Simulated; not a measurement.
Input file:

```
crystal:
  lattice:
    - [5.1790352584, 0.0, 0.0]
    - [0.0, 5.1790352584, 0.0]
    - [0.0, 0.0, 5.1790352584]
  atoms:
    - { symbol: Se, position: [0.0, 0.0, 0.0] }
    - { symbol: Se, position: [0.5, 0.0, 0.0] }
    - { symbol: Se, position: [0.0, 0.5, 0.0] }
    - { symbol: Se, position: [0.0, 0.0, 0.5] }
basis:
  ecutwfc: 420
kpoints:
  mp_grid: { grid: [10, 10, 10] }
hamiltonian:
  xc: pbe
scf:
  occupations: { method: gaussian, width: 0.1 }
output:
  forces: true
  stress: true
  eigenvalues: true
  write_density: true
  write_potential: true
  elf: true
  volumetric_format: npy
relax:
  adjacent_minimum: "off"
  f_tol: 0.01
  max_steps: 80
  cell: { stress_tol: 0.05 }
```

Run with:

```sh
dft run input.yaml --threads 1 --pin off --max-ram 2560MiB --backend cpu --events-out ev --progress --plain --runs-dir out
```

Below, planes, directions and counts refer to the conventional cell (a = 5.14 Å, b = 5.14 Å, c = 5.14 Å, α = 90.00°, β = 90.00°, γ = 90.00°).

The fields are those of the relaxed geometry.

Space group Pm-3m; a structure generated by program, which may or may not match a known phase.

The calculation used an electronic-structure code, DFT PBE, scalar-relativistic, plane waves, PAW.

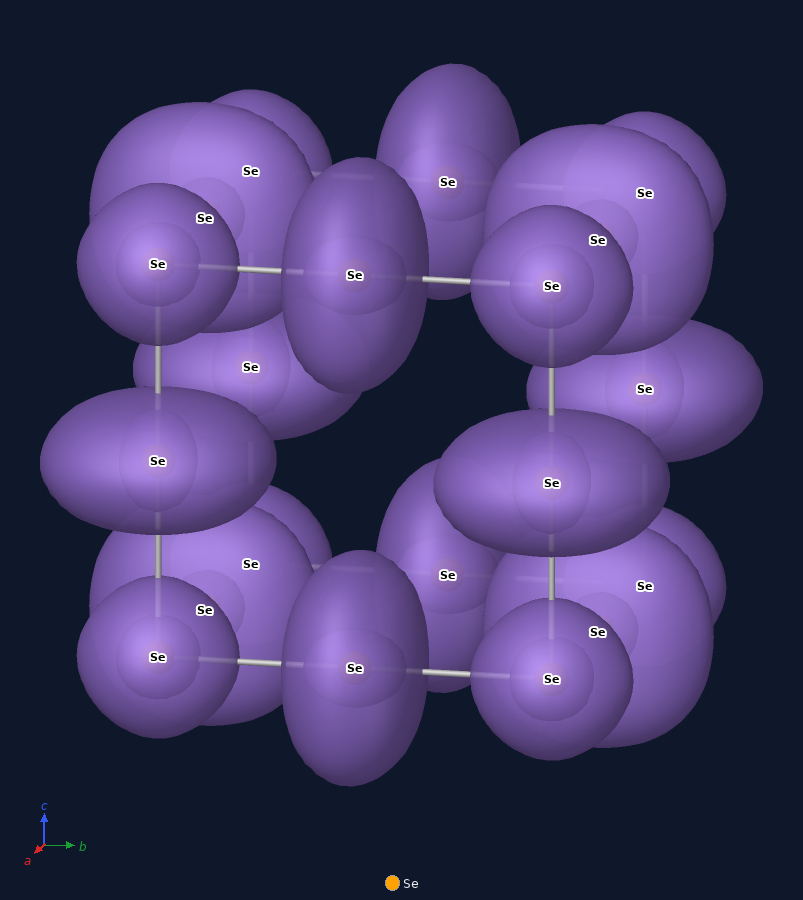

Se. Isosurface of the electron localisation function at 0.65 (purple), seen slightly off an axis. Only the valence region is drawn (cores and ρ < 0.01 e/Å³ removed). Sticks mark near contacts.

In a PAW calculation such maps are meaningful between the atoms, not at the nuclei.

**Identify the bonds, lone pairs and shells in this picture.**

At this value the surface marks out four regions wrapped around Se (the valence shell of each), counted in one cell of 4 atoms. Any copies at cell faces, edges or corners count once.

Values along some short contacts:
Se–Se (2.57 Å): the ELF is about 0.55 at the midpoint.

Time and hardware: the PBE cell relaxation behind this (4 atoms in its input) needed 59 s of wall time on one thread of Arm Neoverse V2, with a peak memory of 0.5 GiB. The host was shared with other jobs. The program was a development build.
